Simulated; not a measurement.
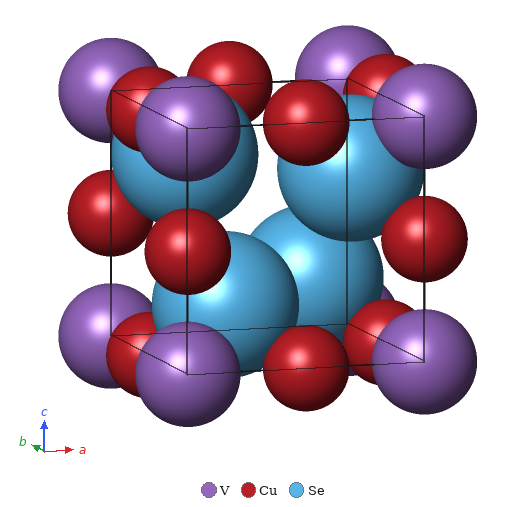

This space-filling model is shown slightly off an axis. The parallelepiped is the conventional unit cell. Cell: a = 5.57 Å, b = 5.57 Å, c = 5.57 Å, α = 90.00°, β = 90.00°, γ = 90.00°.

About the cell: it is a generated cell, made by putting these elements into a known structure type (the compound may or may not exist in this form), and it is unrelaxed. It went into a calculation with the program.

Q: Explain the picture.

A: Formula: VCu$_{3}$Se$_{4}$. The atoms follow space group P-43m (No. 215); the Bravais lattice is primitive cubic. Content of the cell: 1 V, 3 Cu, 4 Se (Z = 1). The neighbours of V are four Se in a tetrahedral arrangement at about 2.3 Å. The coordination shell of Cu holds four Se in a distorted tetrahedral arrangement at about 2.4 Å. Each Se has three Cu and one V (about 2.4 Å to Cu, 2.3 Å to V). Some metal-metal contacts may not be counted.

Theory: DFT, PAW plane waves, r2SCAN. Numerical settings: plane waves up to 500 eV, a 6×6×6 mesh of k-points, cold smearing of 0.026 eV, no spin polarisation.

Q: Metal or not?

A: A semiconductor at this level, with a gap of 1.04 eV on the k-mesh.

Q: How charged are the atoms, by the Bader scheme?

A: V +1.34 e; Cu +0.40 e; Se -0.63 e.

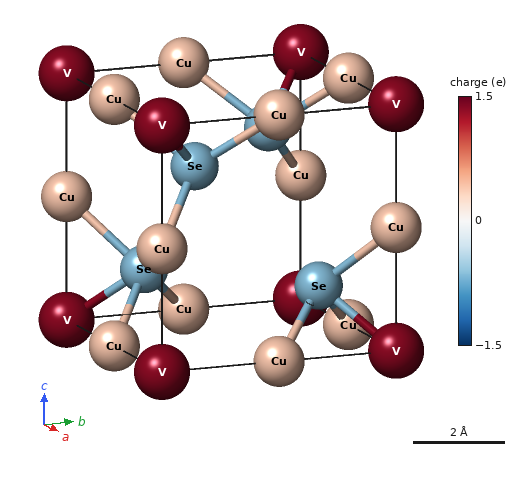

The atoms coloured by those charges. The run's cell of 8 atoms is drawn.

Q: Do the forces and the stress vanish for this geometry?

A: No. The largest force is 1.40 eV/Å, on Se. The pressure is 4.3 GPa, so the cell would expand.

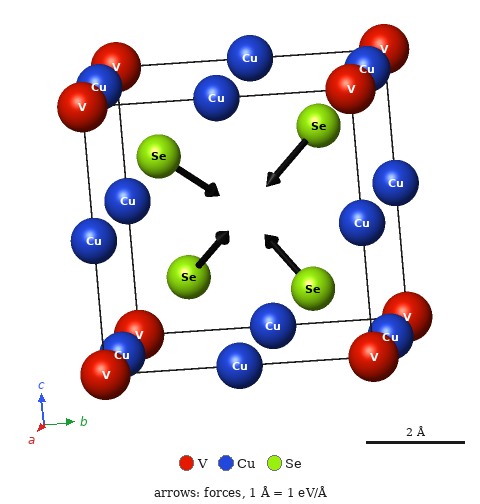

The forces as arrows. The run's cell of 8 atoms is drawn.

Cost: the run behind this (8 atoms in its input) took 4.6 min of wall time on one thread of Arm Neoverse V1, with a peak memory of 1.2 GiB. The command was `dft run input.yaml --threads 1 --pin off --max-ram 2560MiB --backend cpu --events-out ev --progress --plain --runs-dir out`. The host was shared, so the time is rough. The program was a development build.
